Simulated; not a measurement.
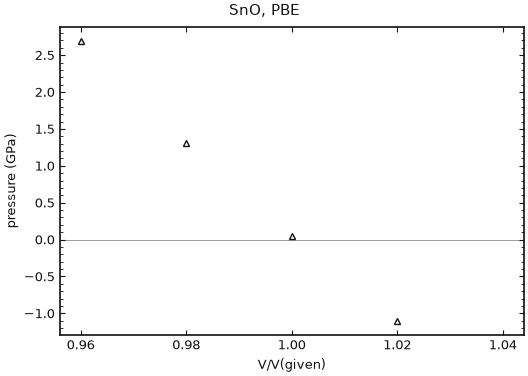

The picture above shows the pressure against V/V(given) for SnO, space group F-43m (No. 216) (cell built by us, not taken from a database).

Cell as given: a = 3.872 Å, b = 3.872 Å, c = 3.872 Å, α = 60.00°, β = 60.00°, γ = 60.00°; 2 atoms.

Computed with an electronic-structure code: periodic Kohn-Sham DFT of a crystal at fixed atoms, scaled to the stated factor times the given cell; pressure positive in compression. Level: PBE.

method frozen-core PAW; relativity scalar; k mesh 12×12×12; occupations Fermi–Dirac; smearing width 0.08 eV; wave cutoff 420 eV; PAW set soft_2.

V(given) is 20.52 Å³/atom.

The point at V/V(given) 1.04 is left out of the plot. What does the calculation give there?

```json
{"V/V(given)": "1.04", "pressure (GPa)": "-2.141"}
```

Run times: 5 timed runs behind this (inputs of 2 atoms) took 5.2 to 22 s of wall time each (median 6.7 s), on one thread of Arm Neoverse V1. The hosts were shared, and the program was a development build.
